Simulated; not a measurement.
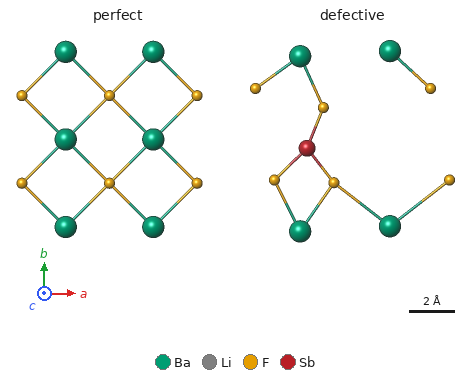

Left: perfect BaLiF3. Right: the same region with a pair of point defects, after relaxing the atoms in a supercell of 40 sites. Style: ball-and-stick. Shown: the atoms within 4.6 Å of one point, in a slice 3.4 Å thick across the line of sight, along the c axis.

Theory: DFT, PBEsol, PAW, plane waves. Settings: plane-wave cutoff 420 eV; k-point mesh 1 × 1 × 1; mesh shifted by (0.25, 0.25, 0.25); no spin polarisation. Fermi-Dirac smearing of 0.01 eV. A uniform background neutralises the charged cell. The axes drawn are those of the host's conventional cell.

What kind of defect was made?

Answer. A barium atom is replaced by antimony and a barium atom is taken out (a vacancy), the two sites 4.0 Å apart.

The charge state of the cell is +1.

What does the relaxation do around it?

Answer. In the host the Ba atom has 12 F at 2.80 Å; the Sb atom ends with 7 F at 1.95 to 2.06 Å. Around the empty Ba site the host had 12 F at 2.80 Å; after relaxation the nearest atoms are 11 F at 2.76 to 3.27 Å. Of the host's atoms, a fluorine atom moves furthest from its site, by 1.15 Å. The Sb atom itself moves about 0.48 Å from where it was put, the exact value depending on how a shift of the host is counted.

Limits of the set-up: the periodic images lie only 7.9 Å apart, so the values are limited by the cell's size; the cell is charged, on a uniform background, and energies carry no finite-size correction.

Cost: the run behind this (39 atoms in its input, 3 SCF iterations) took 15 s on one NVIDIA GB300 GPU, with 8 threads of Arm Neoverse V2. Command: `dft run in.yaml --threads 8 --pin off --max-ram 118750MiB --runs-dir r --events-out ev --progress --plain --backend cuda --devices 0,`. The machine was shared with other jobs. The program was a development build.
